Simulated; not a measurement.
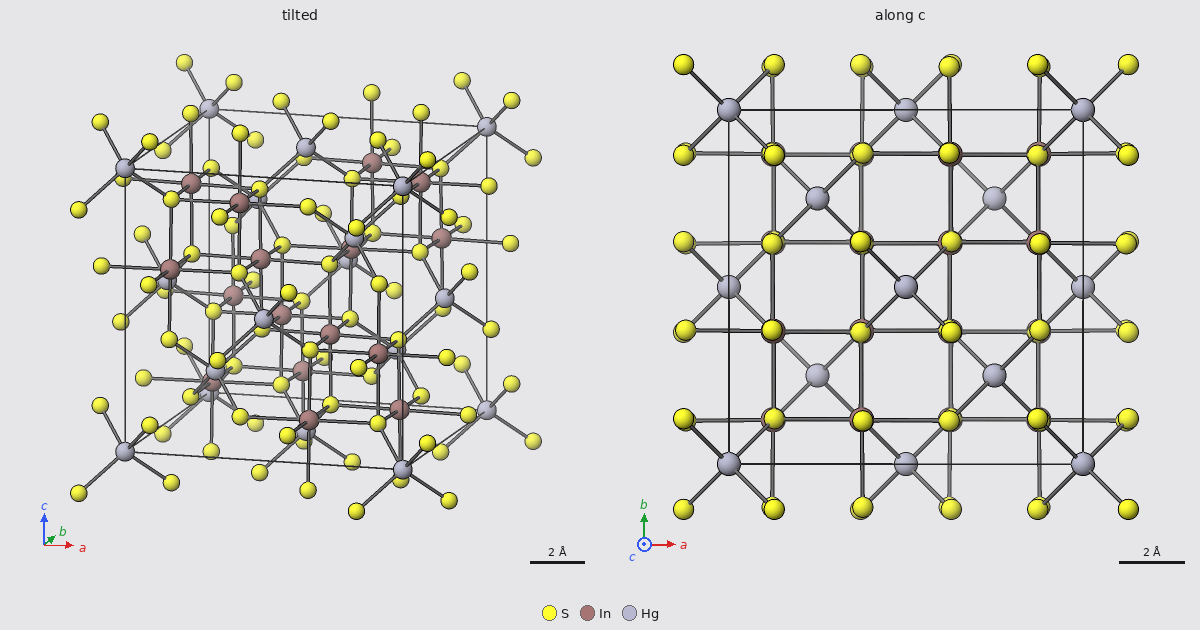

The image is a ball-and-stick drawing of a crystal, viewed slightly off an axis and along the c axis. Lines trace the edges of the conventional unit cell. A few atoms beyond the faces are included. Cell: a = 10.93 Å, b = 10.93 Å, c = 10.93 Å, α = 90.00°, β = 90.00°, γ = 90.00°.

Provenance: a generated cell, made by putting these elements into a known structure type (the compound may or may not exist in this form); not relaxed. A calculation with the program used it as input.

Question: Explain the picture.

Answer: The stoichiometry is In$_{2}$HgS$_{4}$. Space group: Fd-3m (No. 227). Lattice: face-centred cubic. Structure type: spinel. With Z = 8, the cell contains 16 In, 8 Hg, 32 S. S is coordinated by three In and one Hg (about 2.7 Å to In, 2.4 Å to Hg). Each In atom has six S in an octahedral arrangement at about 2.7 Å around it. The coordination shell of Hg holds four S in a tetrahedral arrangement at about 2.4 Å. The bonds build a three-dimensional framework.

Computational set-up: DFT, PAW plane waves, r2SCAN, a plane-wave cutoff of 500 eV, k-points about 0.25 Å⁻¹ apart, Methfessel-Paxton smearing of 0.016 eV, no spin polarisation.

Question: Is it a metal or an insulator at this level of theory?

Answer: A semiconductor at this level, with a gap of 0.71 eV on the k-mesh.

Question: How are the electrons shared out in a Bader analysis?

Answer: In +1.43 e; Hg +0.65 e; S -0.87 e.

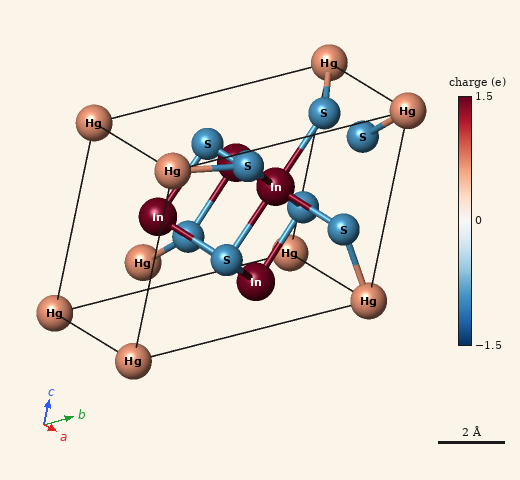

The atoms coloured by those charges. The run's cell of 14 atoms is drawn, so axes and origin can differ from the first picture.

Question: Is this the optimised geometry for these settings?

Answer: No. The largest force is 2.08 eV/Å, on S. The pressure is -0.4 GPa, so the cell would contract.

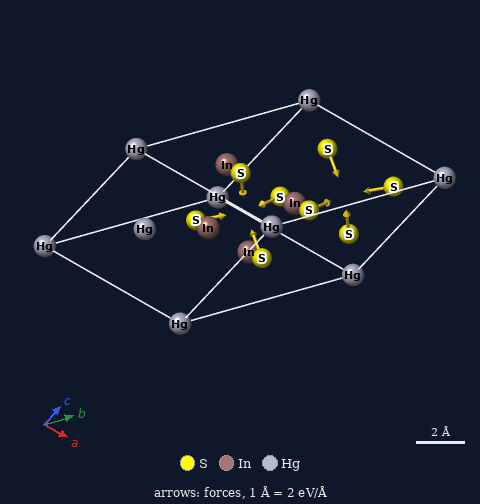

The forces as arrows. The run's cell of 14 atoms is drawn, so axes and origin can differ from the first picture.

Run time: the run behind this (14 atoms in its input) needed 4.9 min of wall time on one thread (processor not recorded). The program was a development build.
